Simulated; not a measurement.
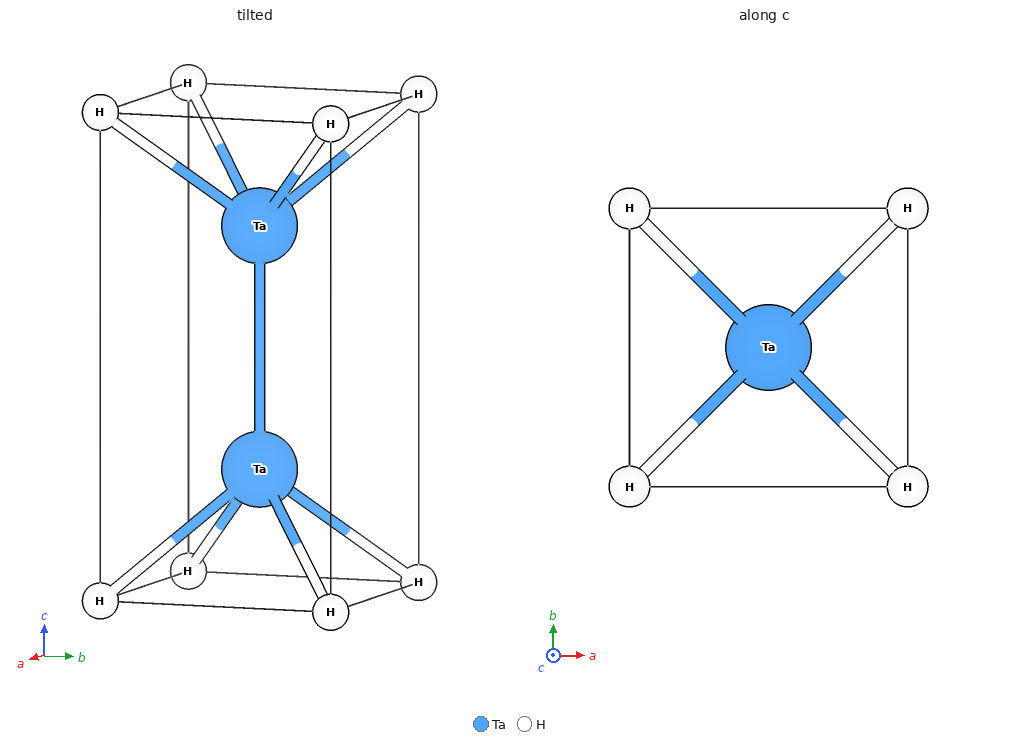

The figure gives a ball-and-stick picture of the atoms, viewed slightly off an axis and along the c axis. One conventional unit cell is outlined, and atoms on its boundary appear in each equivalent place. Cell: a = 2.76 Å, b = 2.76 Å, c = 5.52 Å, α = 90.00°, β = 90.00°, γ = 90.00°.

The structure was taken from a structure type filled with these elements by a generator (whether the compound takes this form wasn't checked). Earlier steps of the study may have refined or changed the cell and positions. A calculation with the program used it as input.

Q: What is this?

A: The material is Ta₂H. The structure has P4/mmm (No. 123) symmetry and a primitive tetragonal lattice. Atoms per cell: 3 (2 Ta, 1 H). Each Ta atom is coordinated by six Ta and four H (about 2.8 Å to Ta, 2.4 Å to H). About every H there are eight Ta in a cubic arrangement at about 2.4 Å. The bonds build a three-dimensional framework.

Results below were computed with an electronic-structure code, DFT PBE, scalar-relativistic, plane waves, PAW; the settings were a cutoff energy of 420 eV, Brillouin-zone sampling on a 16×16×8 mesh, Gaussian smearing of 0.1 eV, no spin polarisation.

Q: Classify it as metallic or gapped, with the value.

A: No gap: in this calculation bands cross the Fermi level.

Q: How charged are the atoms, by the Bader scheme?

A: Ta +0.21 e; H -0.42 e.

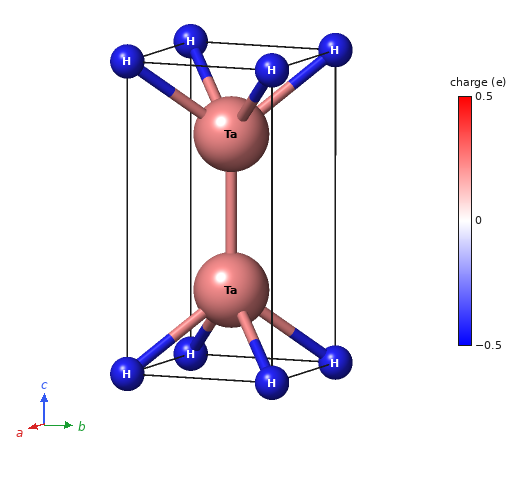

The atoms coloured by those charges. The run's cell of 3 atoms is drawn.

Q: Is the structure in equilibrium?

A: Yes. All forces vanish to within 0.01 eV/Å. The pressure is 0.0 GPa, close to zero.

Time and hardware: the PBE single point behind this (3 atoms in its input) took 43 s (wall time) on one thread of Arm Neoverse V1, with a peak memory of 0.47 GiB. Command: `dft run input.yaml --threads 1 --pin off --max-ram 2048MiB --backend cpu --events-out ev --progress --plain --runs-dir out`. The host was shared with other jobs. The program was a development build.
